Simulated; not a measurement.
```xyz
5
Lattice="5.1736 0.0000 0.0000 0.0000 5.1736 0.0000 0.0000 0.0000 5.1736" Properties=species:S:1:pos:R:3 pbc="T T T"
Sr    2.5868    2.5868    0.0000
Sr    2.5868    0.0000    2.5868
Sr    0.0000    2.5868    2.5868
Sn    0.0000    0.0000    0.0000
O     2.5868    2.5868    2.5868
```

Space group Pm-3m; a structure generated by program, which may or may not match a known phase.

These are results of an electronic-structure code, DFT PBE, scalar-relativistic, plane waves, PAW, not measurements.

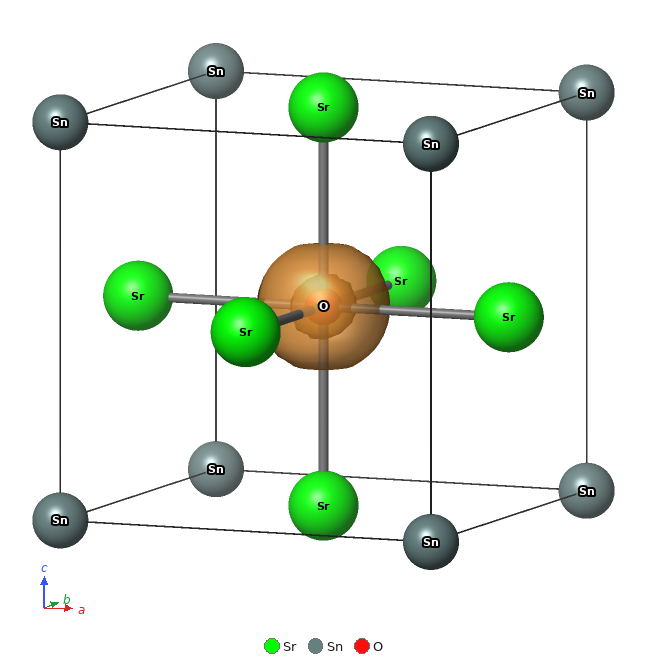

Sr3SnO. Isosurface of the ELF at 0.75 (orange), seen slightly off an axis. Only the valence region is drawn (cores and ρ < 0.01 e/Å³ removed). Sticks mark near contacts.

Core electrons are frozen (PAW), and the valence fields are smoothed inside the atomic spheres.

Describe the localisation domains.

Answer. The ELF exceeds this value in one region wrapped around O (its valence shell), counted in one cell of 5 atoms. Regions shared between cells count once. Along the contacts the grid gives the following. Sr–O (2.59 Å): the ELF is about 0.10 at the midpoint; no shared electron pair shows on this line. Sr–Sn (3.66 Å): the ELF peaks at about 0.60 in the valence shell of Sn, 1.6 Å from its nucleus, and drops to about 0.10 between the two atoms.

Time and hardware: the PBE single point behind this (5 atoms in its input) took 1.8 min on one thread of Intel Xeon at 2.5 GHz (Skylake/Cascade Lake), with a peak memory of 0.55 GiB. The command was `dft run input.yaml --threads 1 --pin off --max-ram 2560MiB --backend cpu --events-out ev --progress --plain --runs-dir out`. The host was shared with other jobs. The program was a development build.
